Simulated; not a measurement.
**Geometry relaxation, with input and output: HfC (part 2 of 2)**

Continued. System: HfC (F-43m, 2 atoms in the cell). Method: DFT, PBE, PAW with the program's default frozen-core files, scalar-relativistic, no spin polarisation; cutoff 420 eV, 14×14×14 k-mesh, Fermi–Dirac smearing of 0.1 eV. The structure was built on a prototype by a generator; it need not be a known phase. It belongs to a series of runs on one base structure; here: zincblende relaxed under pressure, PAW files.

Geometry of the input (Å; fractional positions):
```
0.0000  2.3132  2.3132
2.3132  0.0000  2.3132
2.3132  2.3132  0.0000
Hf 0.0000  0.0000  0.0000
C  0.2500  0.2500  0.2500
```

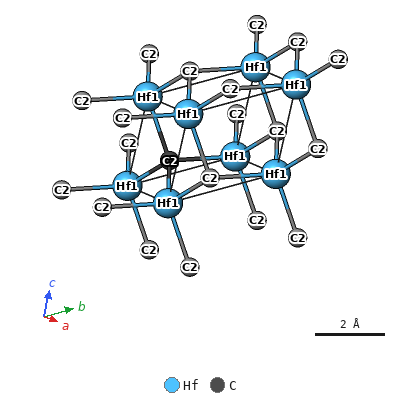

Fig. 1: The geometry at step 2 of the log (ball-and-stick view of the cell of the calculation, seen slightly off an axis; neighbours outside the cell are drawn fainter; atoms are numbered from 1 in the order of the input).

**Output, continued**
```
SCF iter   1: F=—  HF=-15972.109778 eV  |F-HF|=—  |Δ(HF+E_count)|=         —  Δρ=1.64e-4  dr2=8.89e-6  ethr=3.18e-8  ⟨swp⟩=2.1  Hψ=10671  notcnv=0
preconditioner: auto → none  [insulator: Δε(μ)=0.239 eV  Ē_g=17.940 eV  σ=0.100 eV  W_gap=0.53  n_scr=14 (ndim 8)  ℏωp=38.5 eV  f_vac=0.000  D(μ)=0.30/eV (n_scr^D=0)  ε∞_Penn≈5.6]
SCF iter   2: F=—  HF=-15972.109775 eV  |F-HF|=—  |Δ(HF+E_count)|=   2.44e-6  Δρ=4.83e-5  dr2=7.00e-7  ethr=2.96e-8  ⟨swp⟩=2.0  Hψ=2346  notcnv=0
iter 3 did not close the SCF: its close was put off for the readings that it lacked (scf_convergence_deferred on its scf_iter line)
SCF iter   3: F=-15972.109775 eV  HF=-15972.109775 eV  |F-HF|=1.27e-8  |Δ(HF+E_count)|=   1.35e-7  Δρ=8.26e-6  dr2=9.16e-9  ethr=2.33e-9  ⟨swp⟩=2.3  Hψ=2952  notcnv=0
iter 4 did not close the SCF: its close was put off for the readings that it lacked (scf_convergence_deferred on its scf_iter line)
SCF iter   4: F=-15972.109775 eV  HF=-15972.109775 eV  |F-HF|=2.00e-9  |Δ(HF+E_count)|=   1.15e-9  Δρ=3.18e-6  dr2=1.54e-9  ethr=3.05e-11  ⟨swp⟩=2.2  Hψ=3639  notcnv=0
iter 5 did not close the SCF: its close was put off for the readings that it lacked (scf_convergence_deferred on its scf_iter line)
SCF iter   5: F=-15972.109775 eV  HF=-15972.109775 eV  |F-HF|=3.17e-10  |Δ(HF+E_count)|=  3.93e-10  Δρ=5.08e-7  dr2=2.46e-11  ethr=5.13e-12  ⟨swp⟩=2.0  Hψ=3537  notcnv=0
SCF iter   6: F=-15972.109775 eV  HF=-15972.109775 eV  |F-HF|=2.91e-11  |Δ(HF+E_count)|=  1.16e-10  Δρ=1.10e-7  dr2=1.95e-12  ethr=1.00e-12  ⟨swp⟩=4.6  Hψ=11609  notcnv=0
SCF 4 converged in 6 iterations: F = -15972.109775 eV  dr2 = 1.95e-12
relax step   4: F+E_penalty+E_count = -15972.10977528 eV  Δ(F+E_penalty+E_count) = +5.555e-3 eV  max|allowed force component| = 4.672e-16 eV/Å  Δτ_max = 0.0000 Å  P = +47.003 GPa  Ω = 26.026 Å³  energy of the carried Pulay correction = -2.322e-3 eV  (6 SCF iters, dr2 threshold 1.25e-7 eV, accepted)
Initial wavefunctions: pseudopotential atomic-orbital guess (no wavefunctions were taken with the density)
iter 1 solved again at ethr=3.64e-8 eV; its pass at ethr=3.10e-3 eV (dr2=1.09e-5 eV) is discarded
SCF iter   1: F=—  HF=-15972.112606 eV  |F-HF|=—  |Δ(HF+E_count)|=         —  Δρ=2.39e-4  dr2=2.74e-6  ethr=3.64e-8  ⟨swp⟩=3.3  Hψ=14127  notcnv=0
preconditioner: auto → none  [insulator: Δε(μ)=0.238 eV  Ē_g=17.940 eV  σ=0.100 eV  W_gap=0.53  n_scr=14 (ndim 8)  ℏωp=38.5 eV  f_vac=0.000  D(μ)=0.30/eV (n_scr^D=0)  ε∞_Penn≈5.6]
SCF iter   2: F=—  HF=-15972.112611 eV  |F-HF|=—  |Δ(HF+E_count)|=   5.61e-6  Δρ=1.20e-4  dr2=5.88e-7  ethr=9.12e-9  ⟨swp⟩=2.0  Hψ=3536  notcnv=0
SCF iter   3: F=—  HF=-15972.112612 eV  |F-HF|=—  |Δ(HF+E_count)|=   1.03e-6  Δρ=5.68e-5  dr2=1.04e-7  ethr=1.96e-9  ⟨swp⟩=2.0  Hψ=3288  notcnv=0
SCF iter   4: F=—  HF=-15972.112612 eV  |F-HF|=—  |Δ(HF+E_count)|=   3.47e-7  Δρ=8.84e-6  dr2=3.44e-9  ethr=3.48e-10  ⟨swp⟩=2.0  Hψ=3204  notcnv=0
SCF iter   5: F=—  HF=-15972.112613 eV  |F-HF|=—  |Δ(HF+E_count)|=   9.35e-9  Δρ=8.23e-7  dr2=5.06e-11  ethr=1.15e-11  ⟨swp⟩=2.0  Hψ=3194  notcnv=0
SCF iter   6: F=-15972.112613 eV  HF=-15972.112613 eV  |F-HF|=1.82e-12  |Δ(HF+E_count)|=  5.28e-11  Δρ=9.52e-8  dr2=2.40e-12  ethr=1.00e-12  ⟨swp⟩=6.0  Hψ=9773  notcnv=0
SCF 5 converged in 6 iterations: F = -15972.112613 eV  dr2 = 2.40e-12
relax step   5: F+E_penalty+E_count = -15972.11261251 eV  Δ(F+E_penalty+E_count) = -2.837e-3 eV  max|allowed force component| = 4.302e-16 eV/Å  Δτ_max = 0.0000 Å  P = +47.139 GPa  Ω = 26.026 Å³  stress off target by 1.39e-1 GPa  SCF on the basis re-selected at this cell (its energy is not comparable with the rows above)  (6 SCF iters)
basis re-selected at this cell: Δ(F+E_penalty+E_count) = -2.837e-3 eV, ΔP = +0.136 GPa vs the last step (what re-selecting the basis moved, of the pressure what is left beyond the Pulay correction that the steps carried, after the strain that the cell walked since its last selection, with what the two solves' SCF thresholds leave and, on support functions, any second-order correction that the steps lacked; it is no measure of the basis error at this ecutwfc). This SCF's stress stands 1.39e-1 GPa from its target on what of the cell is left free (relax.cell.stress_tol is 3.00e-2 GPa) and its largest allowed force component is 4.30e-16 eV/Å (relax.f_tol is 5.00e-3 eV/Å): not within both, so this SCF does not close the relaxation
Crystal: 2 atoms, lattice volume = 26.038 Å³
iter 1 solved again at ethr=1.20e-8 eV; its pass at ethr=3.10e-3 eV (dr2=3.59e-6 eV) is discarded
SCF iter   1: F=—  HF=-15972.116035 eV  |F-HF|=—  |Δ(HF+E_count)|=         —  Δρ=1.01e-4  dr2=3.35e-6  ethr=1.20e-8  ⟨swp⟩=1.9  Hψ=9941  notcnv=0
preconditioner: auto → none  [insulator: Δε(μ)=0.237 eV  Ē_g=17.941 eV  σ=0.100 eV  W_gap=0.53  n_scr=14 (ndim 8)  ℏωp=38.5 eV  f_vac=0.000  D(μ)=0.30/eV (n_scr^D=0)  ε∞_Penn≈5.6]
SCF iter   2: F=—  HF=-15972.116033 eV  |F-HF|=—  |Δ(HF+E_count)|=   1.32e-6  Δρ=2.97e-5  dr2=2.64e-7  ethr=1.12e-8  ⟨swp⟩=2.0  Hψ=2342  notcnv=0
iter 3 did not close the SCF: its close was put off for the readings that it lacked (scf_convergence_deferred on its scf_iter line)
SCF iter   3: F=-15972.116033 eV  HF=-15972.116033 eV  |F-HF|=1.30e-9  |Δ(HF+E_count)|=   5.30e-8  Δρ=4.23e-6  dr2=2.42e-9  ethr=8.81e-10  ⟨swp⟩=2.0  Hψ=2352  notcnv=0
iter 4 did not close the SCF: its close was put off for the readings that it lacked (scf_convergence_deferred on its scf_iter line)
SCF iter   4: F=-15972.116033 eV  HF=-15972.116033 eV  |F-HF|=1.77e-9  |Δ(HF+E_count)|=   2.43e-9  Δρ=9.43e-7  dr2=2.21e-10  ethr=8.08e-12  ⟨swp⟩=2.1  Hψ=3163  notcnv=0
iter 5 did not close the SCF: its close was put off for the readings that it lacked (scf_convergence_deferred on its scf_iter line)
SCF iter   5: F=-15972.116033 eV  HF=-15972.116033 eV  |F-HF|=6.91e-11  |Δ(HF+E_count)|=  5.78e-10  Δρ=6.15e-7  dr2=5.50e-11  ethr=1.00e-12  ⟨swp⟩=2.3  Hψ=3624  notcnv=0
SCF iter   6: F=-15972.116033 eV  HF=-15972.116033 eV  |F-HF|=9.09e-12  |Δ(HF+E_count)|=  3.46e-11  Δρ=8.97e-8  dr2=1.13e-12  ethr=1.00e-12  ⟨swp⟩=4.7  Hψ=9701  notcnv=0
SCF 6 converged in 6 iterations: F = -15972.116033 eV  dr2 = 1.13e-12
relax step   6: F+E_penalty+E_count = -15972.11603329 eV  Δ(F+E_penalty+E_count) = -3.421e-3 eV  max|allowed force component| = 4.210e-16 eV/Å  Δτ_max = 0.0000 Å  P = +47.001 GPa  Ω = 26.038 Å³  energy of the carried Pulay correction = -2.144e-5 eV  (6 SCF iters, accepted)
iter 1 solved again at ethr=2.32e-8 eV; its pass at ethr=3.10e-3 eV (dr2=6.97e-6 eV) is discarded
SCF iter   1: F=—  HF=-15972.116052 eV  |F-HF|=—  |Δ(HF+E_count)|=         —  Δρ=2.01e-6  dr2=1.77e-10  ethr=2.32e-8  ⟨swp⟩=3.6  Hψ=14420  notcnv=0
eigensolver tolerance schedule: the retry pair's looser diagonalisation over-reported the residual by 39415.43 of it (diagonalisation noise at 0.42 of the residual, at the tolerance the schedule requests for it); recorded, not acted on — ethr = c·dr2/N_el stays at c = 1.0e-1
SCF iter   2: F=—  HF=-15972.116054 eV  |F-HF|=—  |Δ(HF+E_count)|=   1.89e-6  Δρ=1.01e-6  dr2=3.52e-11  ethr=1.00e-12  ⟨swp⟩=3.4  Hψ=5278  notcnv=0
iter 3 did not close the SCF: its close was put off for the readings that it lacked (scf_convergence_deferred on its scf_iter line)
SCF iter   3: F=-15972.116054 eV  HF=-15972.116054 eV  |F-HF|=2.91e-11  |Δ(HF+E_count)|=  8.73e-11  Δρ=4.33e-7  dr2=6.39e-12  ethr=1.00e-12  ⟨swp⟩=1.0  Hψ=1976  notcnv=0
iter 4 did not close the SCF: its close was put off for the readings that it lacked (scf_convergence_deferred on its scf_iter line)
SCF iter   4: F=-15972.116054 eV  HF=-15972.116054 eV  |F-HF|=5.46e-12  |Δ(HF+E_count)|=  2.36e-11  Δρ=5.36e-8  dr2=3.87e-13  ethr=1.00e-12  ⟨swp⟩=1.0  Hψ=1976  notcnv=0
iter 5 did not close the SCF: its close was put off for the readings that it lacked (scf_convergence_deferred on its scf_iter line)
SCF iter   5: F=-15972.116054 eV  HF=-15972.116054 eV  |F-HF|=1.82e-12  |Δ(HF+E_count)|=  5.46e-12  Δρ=1.10e-8  dr2=9.53e-15  ethr=1.00e-12  ⟨swp⟩=1.0  Hψ=1976  notcnv=0
iter 6 did not close the SCF: its close was put off for the readings that it lacked (scf_convergence_deferred on its scf_iter line)
SCF iter   6: F=-15972.116054 eV  HF=-15972.116054 eV  |F-HF|=1.82e-12  |Δ(HF+E_count)|=    0.00e0  Δρ=4.92e-9  dr2=3.37e-15  ethr=1.00e-12  ⟨swp⟩=1.0  Hψ=1976  notcnv=0
SCF iter   7: F=-15972.116054 eV  HF=-15972.116054 eV  |F-HF|=3.64e-12  |Δ(HF+E_count)|=  3.64e-12  Δρ=1.04e-9  dr2=8.69e-17  ethr=1.00e-12  ⟨swp⟩=3.2  Hψ=7012  notcnv=0
SCF 7 converged in 7 iterations: F = -15972.116054 eV  dr2 = 8.69e-17
relax step   7: F+E_penalty+E_count = -15972.11605396 eV  Δ(F+E_penalty+E_count) = -2.067e-5 eV  max|allowed force component| = 4.857e-16 eV/Å  Δτ_max = 0.0000 Å  P = +47.001 GPa  Ω = 26.038 Å³  stress off target by 1.14e-3 GPa  SCF on the basis re-selected at this cell (its energy is not comparable with the rows above)  (7 SCF iters)
basis re-selected at this cell: Δ(F+E_penalty+E_count) = -2.067e-5 eV, ΔP = +0.000 GPa vs the last step (what re-selecting the basis moved, of the pressure what is left beyond the Pulay correction that the steps carried, after the strain that the cell walked since its last selection, with what the two solves' SCF thresholds leave and, on support functions, any second-order correction that the steps lacked; it is no measure of the basis error at this ecutwfc). This SCF's stress stands 1.14e-3 GPa from its target on what of the cell is left free (relax.cell.stress_tol is 3.00e-2 GPa) and its largest allowed force component is 4.86e-16 eV/Å (relax.f_tol is 5.00e-3 eV/Å): within both
SCF converged after 7 iterations
Free energy (F): -15972.116054 eV
Harris-Foulkes:  -15972.116054 eV  (|F-HF|=3.64e-12)
Internal energy: -15972.104278 eV  (E = F + TS)
E sigma→0 (E₀):  -15972.110166 eV
Entropy (-TS):   -0.011776 eV (-5.888 meV/atom)
Fermi energy:    19.009774 eV
--- Per-component energies (eV) ---
  E_band       = 91.668303
  E_kinetic    = 526.904276
  E_local      = -5285.530265  (includes V_loc(G=0)·N_el)
  E_nonlocal   = -1213.622151
  E_hartree    = 2494.125091
  E_xc         = -352.996866
  E_vxc        = -332.107451  (∫ρ·V_xc dr)
  E_paw        = -7030.632565  (= ΣΔE_a)
  E_vpaw       = 1407.773704  (= ΣTr[D̂ρ^β])
  E_aug_tail   = 0.000007  (compensation charges beyond the density's cutoff)
  E_ewald      = -5110.351806
  E_smearing   = -0.011776  (= −TS)
  E_closure    = 0.000000  (closes the sum)
  Σ components = -15972.116054   (vs F -15972.116054, Δ=0.00e0)
--- Forces (eV/Å), atoms counted from 1 ---
  atom   1  Hf    -0.00000000    -0.00000000    -0.00000000
  atom   2  C      0.00000000     0.00000000     0.00000000
  max |Σ_I F_I| component: 3.79e-16 eV/Å
--- Stress (GPa, compression-positive) ---
       47.001137       0.000000      -0.000000
        0.000000      47.001137       0.000000
       -0.000000       0.000000      47.001137
  P = ⅓ Tr σ = 47.0011 GPa (470.011 kbar)
--- Band table (eV; the first three rows and the last of 104) ---
  k-point 0: bands = ["-41.5284", "-10.1530", "-10.1530", "-10.1530", "7.0024", "8.5367", "8.5367", "8.5367", "8.6271", "8.6271", "8.6271", "8.7908", "15.8160", "15.8160", "15.8160", "22.9310", "22.9310", "23.0279", "29.2664"]
  k-point 1: bands = ["-41.5265", "-10.1907", "-10.1581", "-10.1581", "7.0998", "8.5369", "8.5385", "8.5385", "8.6238", "8.6238", "8.6272", "8.8121", "15.7012", "15.8739", "15.8739", "22.8231", "22.8231", "23.2916", "29.0799"]
  k-point 2: bands = ["-41.5212", "-10.2948", "-10.1723", "-10.1723", "7.3600", "8.5378", "8.5434", "8.5434", "8.6150", "8.6150", "8.6275", "8.8821", "15.4415", "16.0284", "16.0284", "22.6036", "22.6036", "23.9418", "28.7222"]
  k-point 103: bands = ["-41.4767", "-10.7034", "-10.5520", "-10.4198", "8.4684", "8.5280", "8.5572", "8.5754", "8.5884", "8.5893", "8.5916", "10.3999", "15.0965", "16.8388", "18.6713", "19.2574", "22.9561", "25.0161", "26.6236"]
--- Relaxed structure (5 steps of the walk, 5 accepted, 2 SCFs on fresh bases) ---
  F+E_penalty+E_count = -15972.11605396 eV   max|allowed force component| = 4.857e-16 eV/Å   (the final SCF, on the basis selected at the relaxed cell)
  cell:  # Å, volume = 26.0380 Å³
    - [9.591188254664965e-33, 2.3524803234650347, 2.3524803234650347]
    - [2.3524803234650347, 1.2751141789630793e-32, 2.3524803234650347]
    - [2.3524803234650347, 2.3524803234650347, 1.1107088157141826e-32]
  atoms:
    - { symbol: Hf, position: [-2.2896041518145606e-33, 2.095334708630295e-33, 2.955670814160615e-33] }
    - { symbol: C, position: [0.25, 0.25, 0.25] }
```

**File rho_z.tsv**
```
# z_ang	rho[e/angstrom^3]
# format = dft-planar-average/11
# lattice	0.000000000	2.352480323	2.352480323
# lattice	2.352480323	0.000000000	2.352480323
# lattice	2.352480323	2.352480323	0.000000000
# sites	2
# site	72	0.000000000	0.000000000	-0.000000000
# site	6	1.176240162	1.176240162	1.176240162
0.000000	2.989176e0
0.138621	2.886083e0
0.277242	2.543610e0
0.415864	2.070698e0
0.554485	1.587018e0
0.693106	1.178224e0
0.831727	8.784396e-1
0.970349	6.787598e-1
1.108970	5.487937e-1
1.247591	4.576981e-1
1.386212	3.857959e-1
1.524834	3.252568e-1
1.663455	2.751575e-1
1.802076	2.370686e-1
1.940697	2.136674e-1
2.079318	2.106012e-1
2.217940	2.408281e-1
2.356561	3.289054e-1
2.495182	5.105028e-1
2.633803	8.211480e-1
2.772425	1.272353e0
2.911046	1.825005e0
3.049667	2.380594e0
3.188288	2.806488e0
```

**Trajectory as extended XYZ (Å, eV, eV/Å), 7 frames, from step=1 to step=7**
```
2
Lattice="0.0000 2.3132 2.3132 2.3132 0.0000 2.3132 2.3132 2.3132 0.0000" Properties=species:S:1:pos:R:3:forces:R:3 step=1 energy=-15971.67513 pressure_GPa=63.70
Hf    0.0000    0.0000    0.0000    0.0000   0.0000   0.0000
C     1.1566    1.1566    1.1566    0.0000   0.0000   0.0000
2
Lattice="0.0000 2.3641 2.3641 2.3641 0.0000 2.3641 2.3641 2.3641 0.0000" Properties=species:S:1:pos:R:3:forces:R:3 step=2 energy=-15972.22074 pressure_GPa=42.37
Hf    0.0000    0.0000    0.0000    0.0000   0.0000   0.0000
C     1.1821    1.1821    1.1821    0.0000   0.0000   0.0000
2
Lattice="0.0000 2.3527 2.3527 2.3527 0.0000 2.3527 2.3527 2.3527 0.0000" Properties=species:S:1:pos:R:3:forces:R:3 step=3 energy=-15972.11533 pressure_GPa=46.78
Hf    0.0000    0.0000    0.0000    0.0000   0.0000   0.0000
C     1.1764    1.1764    1.1764    0.0000   0.0000   0.0000
2
Lattice="0.0000 2.3521 2.3521 2.3521 0.0000 2.3521 2.3521 2.3521 0.0000" Properties=species:S:1:pos:R:3:forces:R:3 step=4 energy=-15972.10978 pressure_GPa=47.00
Hf    0.0000    0.0000    0.0000    0.0000   0.0000   0.0000
C     1.1761    1.1761    1.1761    0.0000   0.0000   0.0000
2
Lattice="0.0000 2.3521 2.3521 2.3521 0.0000 2.3521 2.3521 2.3521 0.0000" Properties=species:S:1:pos:R:3:forces:R:3 step=5 energy=-15972.11261 pressure_GPa=47.14
Hf    0.0000    0.0000    0.0000    0.0000   0.0000   0.0000
C     1.1761    1.1761    1.1761    0.0000   0.0000   0.0000
2
Lattice="0.0000 2.3525 2.3525 2.3525 0.0000 2.3525 2.3525 2.3525 0.0000" Properties=species:S:1:pos:R:3:forces:R:3 step=6 energy=-15972.11603 pressure_GPa=47.00
Hf    0.0000    0.0000    0.0000    0.0000   0.0000   0.0000
C     1.1762    1.1762    1.1762    0.0000   0.0000   0.0000
2
Lattice="0.0000 2.3525 2.3525 2.3525 0.0000 2.3525 2.3525 2.3525 0.0000" Properties=species:S:1:pos:R:3:forces:R:3 step=7 energy=-15972.11605 pressure_GPa=47.00
Hf    0.0000    0.0000    0.0000    0.0000   0.0000   0.0000
C     1.1762    1.1762    1.1762    0.0000   0.0000   0.0000
```

**Results in brief**

- outcome: converged
- space group (tolerance 0.01 Å): F-43m (216)
- electrons treated: 30
- free energy: −15972.1161 eV
- Fermi energy: 19.010 eV
- pressure: 47.00 GPa
- final volume: 26.04 Å³
- largest force (length of the vector) at the end: under 0.001 eV/Å
- final cell: a = 3.327 Å, b = 3.327 Å, c = 3.327 Å, α = 60.00°, β = 60.00°, γ = 60.00°
- hardware: 1 thread of Intel Xeon (Granite Rapids), 64 GiB of memory available, shared host
- wall time: 38 s
- peak memory: 0.4 GiB

Spin–orbit coupling is left out, which matters for Hf. The cell was relaxed to the target pressure of the input; what is minimised is then the enthalpy E + pV.
